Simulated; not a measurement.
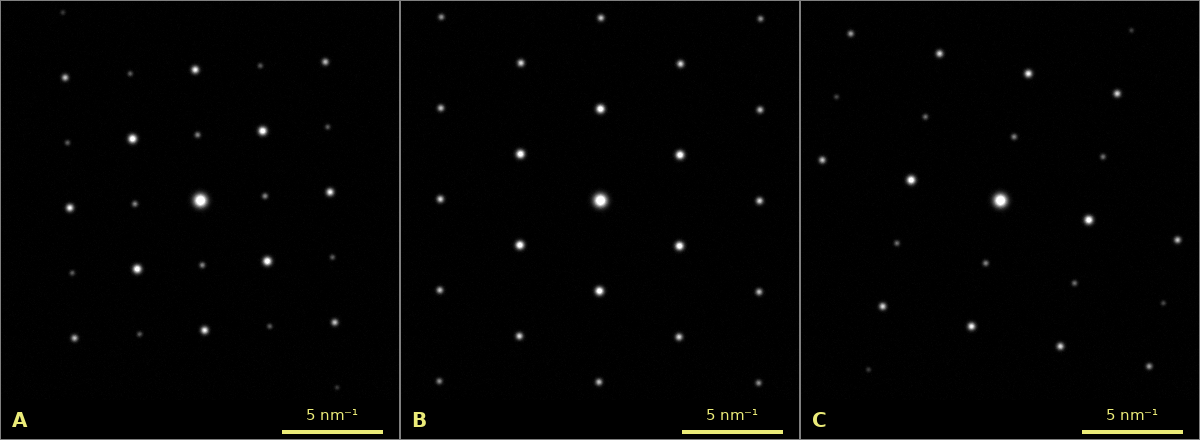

Computed electron diffraction patterns, 120 kV, single scattering only, B = 0.5 Å².

All three come from FeRh, space group Cmmm (No. 65), a = 4.288 Å, b = 4.394 Å, c = 3.088 Å. Structure: the end point of a relaxation with DFT, PAW plane waves, r2scan+U; the starting structure was generated, so it need not be a known form of this composition.

### Assign the zone axes [001], [100], [101] to A, B and C.

A is [001]: centred rectangular net of 1 -1 0 at d = 3.07 Å and 1 1 0 at d = 3.07 Å, at 88.6°. B is [101]: centred rectangular net of 0 2 0 at d = 2.20 Å and 1 1 -1 at d = 2.18 Å, at 60.3°. C is [100]: rectangular net of 0 0 1 at d = 3.09 Å and 0 2 0 at d = 2.20 Å, at 90.0°.

Time and hardware: the run behind this (2 atoms in its input) needed 4.2 min of wall time on 2 threads of Intel Xeon 6975P-C (Granite Rapids). The host was shared, and the program was a development build.
